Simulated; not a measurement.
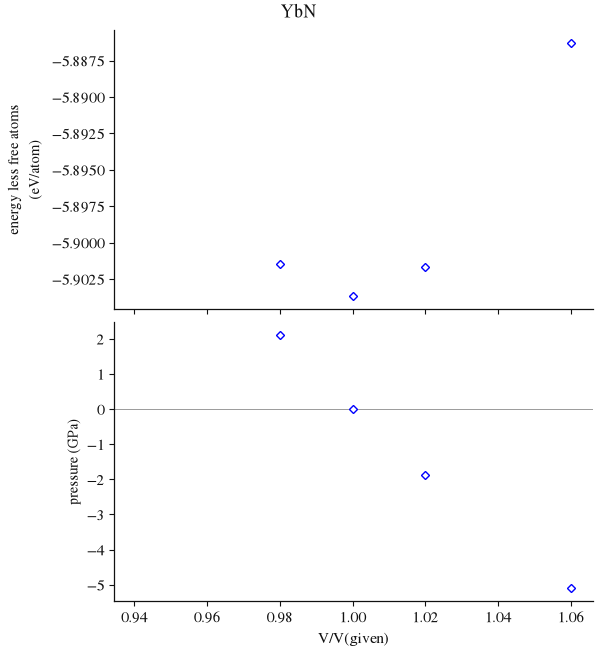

The picture above shows the energy less free atoms and pressure against V/V(given) for YbN, space group F-43m (No. 216) (cell built by us, not taken from a database).

Starting cell:
```yaml
crystal:
  lattice:
    - [0.00000, 2.58986, 2.58986]
    - [2.58986, 0.00000, 2.58986]
    - [2.58986, 2.58986, 0.00000]
  atoms:
    - { symbol: Yb, position: [0.00000, 0.00000, 0.00000] }
    - { symbol: N, position: [0.25000, 0.25000, 0.25000] }
```

Calculation: periodic Kohn-Sham DFT of a crystal at fixed atoms, scaled to the stated factor times the given cell; pressure positive in compression, energy less spherical unpolarised free atoms. Level: PBE.

- method: all-electron LAPW
- relativity: scalar
- k mesh: 11×11×11
- occupations: Fermi–Dirac
- smearing width: 0.08 eV
- basis error target: 1 (meV/atom)
- nucleus: Gaussian

V(given) is 17.37 Å³/atom.

The point at V/V(given) 0.941 is left out of the plot. What does the calculation give there?

```
V/V(given)  energy less free atoms (eV/atom)  pressure (GPa)
     0.941                           -5.8825             6.9
```

Limits of the calculation: no spin-orbit coupling on heavy atoms; open f shell, the state may not be the lowest.

Run times: 5 timed runs behind this (inputs of 2 atoms) took 29 to 38 s of wall time each (median 32 s), on one thread (processor not recorded). The program was a development build.
